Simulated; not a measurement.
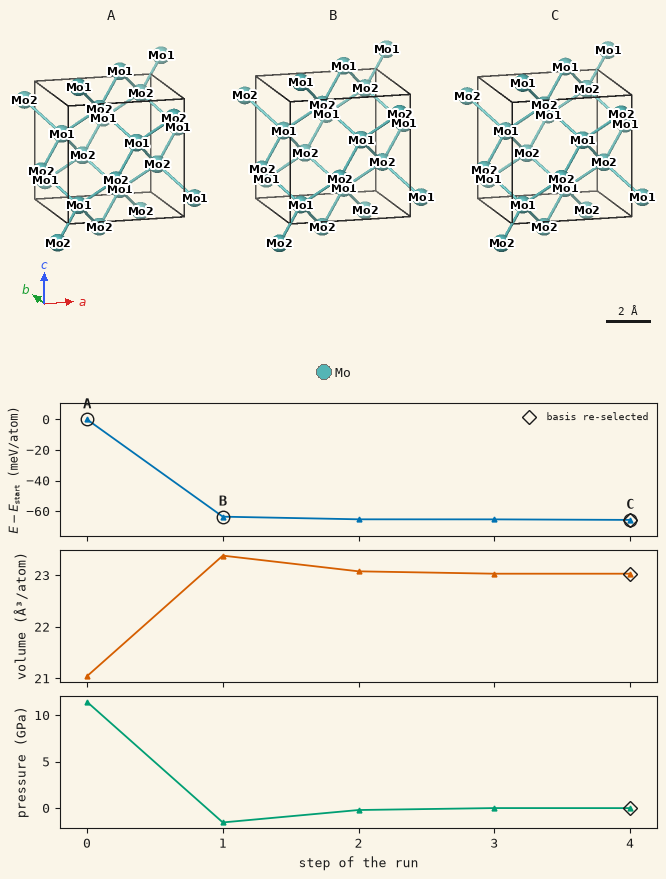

Frames of a relaxation of a crystal of Mo (a generated structure, set up in Fd-3m), marked on the history of the run. The picture is a ball-and-stick view of the conventional cell (4 times the calculation's cell), seen slightly off an axis. Lengths and directions refer to the drawn axes.

Phase: diamond.

Level of theory: DFT, PBE, plane waves (420 eV) with PAW, scalar-relativistic. Settings: plane-wave cutoff 420 eV; k-point mesh 10 × 10 × 10; occupations fermi dirac; smearing width 0.1 eV; no spin polarisation; cell and atoms relaxed; force threshold 0.01 eV/Å; at most 60 steps.

### Describe the path.

After 3 accepted moves (4 points after the start) the energy has fallen by 65.7 meV per atom. All forces vanish by symmetry, so only the cell relaxes. The pressure goes from 11.44 to 0.00 GPa. The SCF was repeated once at an unchanged geometry on a basis and grid sized afresh for the cell, which shifted the energy by 0.3 meV per atom at most. The atoms keep their places relative to the cell (all moves are under 0.005 Å). The volume changes by +9.4 %, with a = b = c 5.522 → 5.690 Å (+3.1 %). Among the contacts that change: Mo1–Mo2 2.391 → 2.464 Å. The space group stays Fd-3m (No. 227). Energy changes below include the shifts from bases selected anew. From step 0 to 1: volume +11.1 %, energy −63.5 meV per atom. From step 1 to 4: volume −1.5 %, energy −2.1 meV per atom.

Timing: the PBE relaxation behind this (2 atoms in its input) needed 13 s of wall time on one thread of Intel Xeon Platinum 8259CL (Skylake/Cascade Lake). Launch command: `dft run input.yaml --threads 1 --pin off --max-ram 3584MiB --backend cpu --events-out ev --progress --plain --runs-dir out`. The host was shared, so the time is rough. The program was a development build.
